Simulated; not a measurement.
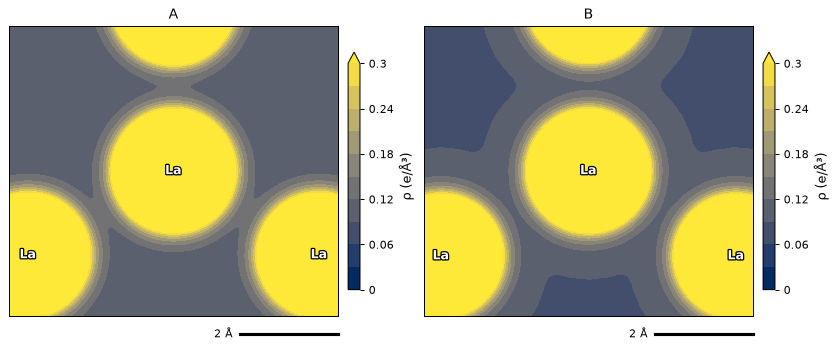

La. The valence charge density (pseudo) of two cells that differ in size, on the (001) plane of each (indices in the axes of the calculation cell), at one length scale and on one colour scale; one has 37.1 and the other 38.6 Å³ an atom.

Computed with DFT, PBE, plane waves (420 eV) with PAW, scalar-relativistic.

The density is the valence pseudo-density of a PAW calculation; it isn't the true density close to the nuclei.

The larger cell:

```
CELL_PARAMETERS angstrom
6.03197 0.00000 0.00000
-3.01598 5.22384 0.00000
0.00000 0.00000 3.67102
ATOMIC_POSITIONS crystal
La 0.00000 0.00000 0.00000
La 0.33333 0.66667 0.50000
La 0.66667 0.33333 0.50000
```

The smaller cell: a = 5.954 Å, b = 5.954 Å, c = 3.623 Å, α = 90.00°, β = 90.00°, γ = 120.00°.

Which is the denser cell? Describe the effect of the change.

Panel A is the smaller cell, by 4 % in volume. From the larger cell to the smaller, the shortest La–La contact goes from 3.48 to 3.44 Å, and the density at its midpoint from 0.12 to 0.12 e/Å³.

Of two timed runs behind this (inputs of 3 atoms), the shorter needed 22 s of wall time and the longer 26 s, on 2 threads of Arm Neoverse V2. Among them: PBE equation of state, 26 s. The hosts were shared, so the times are rough. The program was a development build.
